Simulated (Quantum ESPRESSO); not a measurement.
**Energy of BAs along an even scaling of the cell**

System: BAs (2 atoms in the cell).
Method: Kohn-Sham DFT of a periodic cell, PBE, SSSP 1.3 efficiency PBE, no spin polarisation (Quantum ESPRESSO 7.5).

The 7 runs differ only in the geometry, by an even scaling of the cell at fixed fractional positions. The structure was made by swapping elements on the sites of another compound; it need not be a known phase.

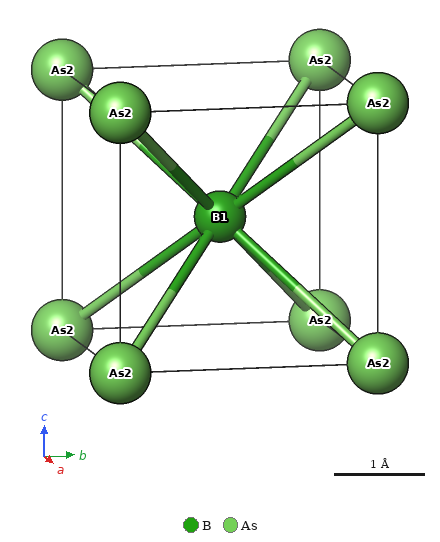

Figure 1. The structure of run 4 (ball-and-stick view of the cell of the calculation, seen slightly off an axis; atoms are numbered from 1 in the order of the input).

### Input of run 4
```
&CONTROL
  calculation = 'scf'
  prefix = 'pwscf'
  outdir = './tmp'
  pseudo_dir = './pseudo'
  tprnfor = .true.
  tstress = .true.
  disk_io = 'nowf'
/
&SYSTEM
  ibrav = 0
  nat = 2
  ntyp = 2
  ecutwfc = 55
  ecutrho = 440
  nbnd = 9
  occupations = 'smearing'
  smearing = 'fd'
  degauss = 0.00367493
/
&ELECTRONS
  conv_thr = 4d-10
  electron_maxstep = 120
  mixing_beta = 0.5
/
ATOMIC_SPECIES
B     10.8100 b_pbe_v1.4.uspp.F.UPF
As    74.9216 As.pbe-n-rrkjus_psl.0.2.UPF
CELL_PARAMETERS angstrom
   2.9570103300    0.0000000000    0.0000000000
   0.0000000000    2.9570103300    0.0000000000
   0.0000000000    0.0000000000    2.9570103300
ATOMIC_POSITIONS crystal
B      0.5000000000    0.5000000000    0.5000000000
As     0.0000000000    0.0000000000    0.0000000000
K_POINTS automatic
9 9 9 0 0 0
```

Command:
```bash
OMP_NUM_THREADS=1 pw.x -in pw.in > pw.out
```

Run 6 differs from it as follows:
```diff
-   2.9570103300    0.0000000000    0.0000000000
-   0.0000000000    2.9570103300    0.0000000000
-   0.0000000000    0.0000000000    2.9570103300
+   2.9959228230    0.0000000000    0.0000000000
+   0.0000000000    2.9959228230    0.0000000000
+   0.0000000000    0.0000000000    2.9959228230
```

### Results, with one run withheld

```csv
run,volume per atom (Å³),"free energy per atom, from the lowest run given (meV)",pressure (GPa)
1,12.152,8.57,5.03
2,12.411,2.42,2.55
3,12.669,0.00,0.38
4,12.928,0.96,−1.63
5,13.186,4.99,−3.42
6,13.445,?,?
7,13.704,21.09,−6.55
```

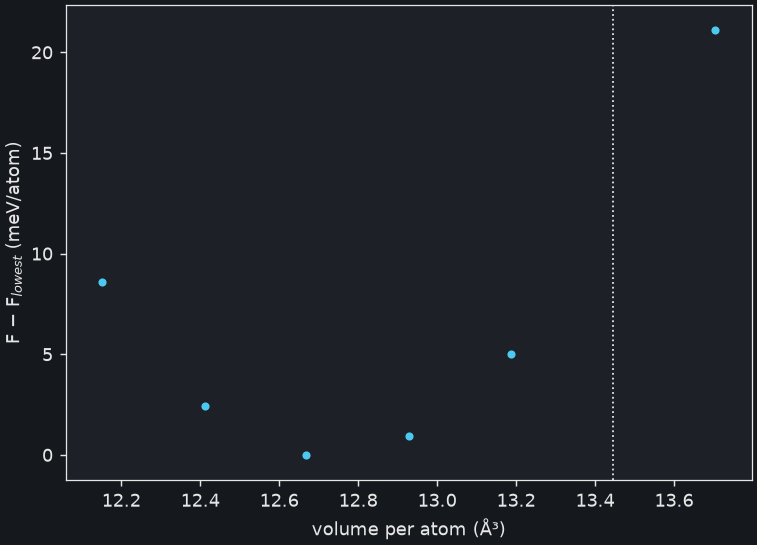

Figure 2. Free energy per atom of the runs given; the dotted line marks run 6.

What should run 6 give?

A cubic polynomial in V^(−2/3) (the Birch–Murnaghan form), fitted to the 6 runs given, misses them by at most 0.01 meV per atom. With x = V^(−2/3) − 0.18251 Å⁻², it reads F = 0.20224 − 534.04 x + 2.6775e+05 x² − 46146 x³ (meV per atom). At run 6 it gives 11.78 meV per atom, and the run itself gives 11.78. The slope of the fit gives a pressure −dF/dV of −5.01 GPa there, and the run prints −5.06 GPa. The fit has its minimum at 12.721 Å³ per atom, where V d²F/dV² gives 101 GPa: the bulk modulus at this level, since symmetry fixes the shape and the positions.

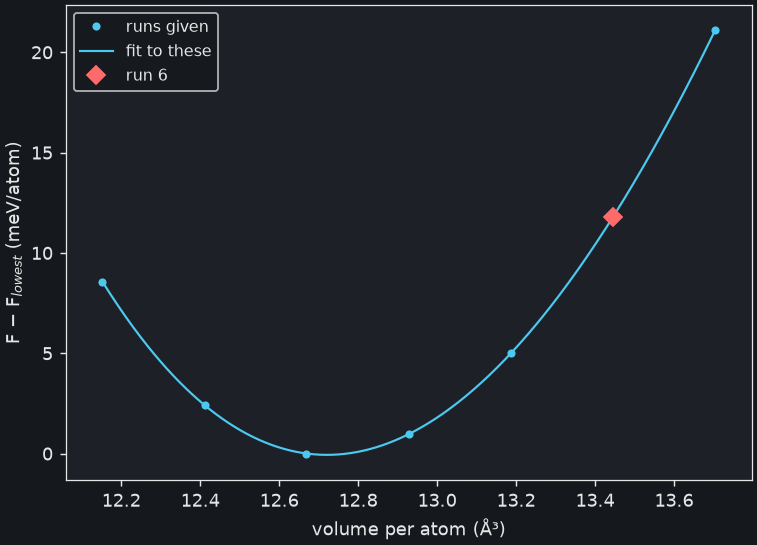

Figure 3. The fit and the withheld run.

### Some lines of the output (run 6)
```
[...]
     unit-cell volume          =     181.4632 (a.u.)^3
     number of k points=    35  Fermi-Dirac smearing, width (Ry)=  0.0037
     total energy              =     -24.35856346 Ry
     total energy              =     -24.36657842 Ry
     total energy              =     -24.36716942 Ry
     total energy              =     -24.36718722 Ry
     total energy              =     -24.36718857 Ry
     total energy              =     -24.36718865 Ry
     the Fermi energy is     8.9499 ev
!    total energy              =     -24.36718865 Ry
     The total energy is F=E-TS. E is the sum of the following terms:
     Computing stress (Cartesian axis) and pressure
          total   stress  (Ry/bohr**3)                   (kbar)     P=      -50.57
```

Run times: 7 timed runs behind this (PBE single point; inputs of 2 atoms) took 4 to 5.8 s of wall time each (median 5.7 s), on one thread of Arm Neoverse V1. The hosts were shared with other jobs.
